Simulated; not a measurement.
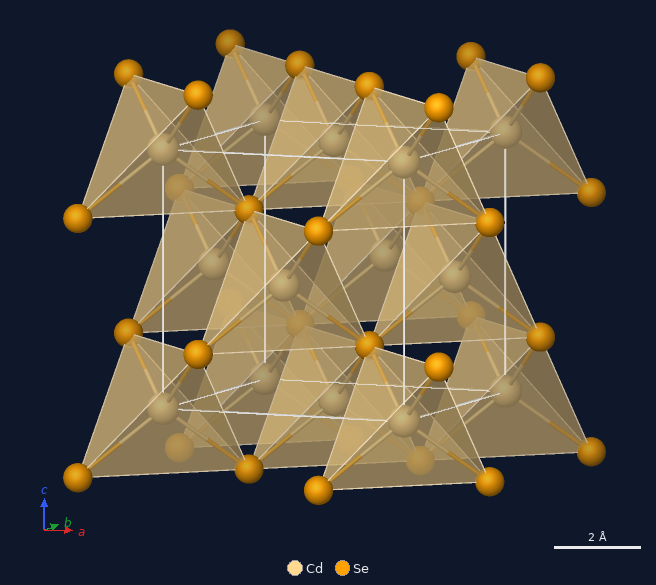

The figure gives a polyhedral picture of the atoms, viewed slightly off an axis. Lines trace the edges of the conventional unit cell. Some atoms of the next cells are drawn as well.

CdSe, zinc blende (sphalerite type), space group F-43m (No. 216), a = 6.136 Å, b = 6.136 Å, c = 6.136 Å, α = 90.00°, β = 90.00°, γ = 90.00°. Origin of the cell: a structure type filled with these elements by a generator (whether the compound takes this form wasn't checked). Earlier steps of the study, as a rule a relaxation of our own, may have changed the cell and positions, so they can lie some per cent off the listed ones. A calculation with the program used it as input.

This one geometry was computed with an electronic-structure code (DFT, plane waves, PAW) at five levels of theory: PBE with spin-orbit coupling, PBE, PBE0, HSE06 and r2SCAN. It was relaxed beforehand with r2SCAN.

> How does the band gap change with the level of theory?

PBE with spin-orbit coupling: a gap of 0.44 eV, direct; PBE: a gap of 0.56 eV, direct; r2SCAN: a gap of 1.04 eV, direct; HSE06: a gap of 1.48 eV, direct; PBE0: a gap of 2.08 eV, direct.

> Collect the results in a table.

| level | cutoff (eV) | k-mesh of the run's cell | gap (eV) | pressure (GPa) |
| --- | --- | --- | --- | --- |
| PBE with spin-orbit coupling | 420 | 8×8×8 | 0.44 | 1.4 |
| PBE | 420 | 8×8×8 | 0.56 | 1.4 |
| PBE0 | 420 | 6×6×6 | 2.08 | 0.1 |
| HSE06 | 420 | 6×6×6 | 1.48 | 0.2 |
| r2SCAN | 500 | 8×8×8 | 1.04 | -0.1 |

Gaps are taken on the k-mesh, the band path or extra points of each run.

Timing: 5 timed runs behind this (inputs of 2 atoms) needed 3.1 to 76 s of wall time each (median 10 s), on 2 threads of Arm Neoverse V1. Of these: PBE band structure, 3.1 s; r2SCAN single point, 5.7 s; HSE06 single point, 76 s; PBE0 single point, 76 s. The times give a sense of scale, and aren't a controlled comparison. The hosts were shared with other jobs. The program was a development build.
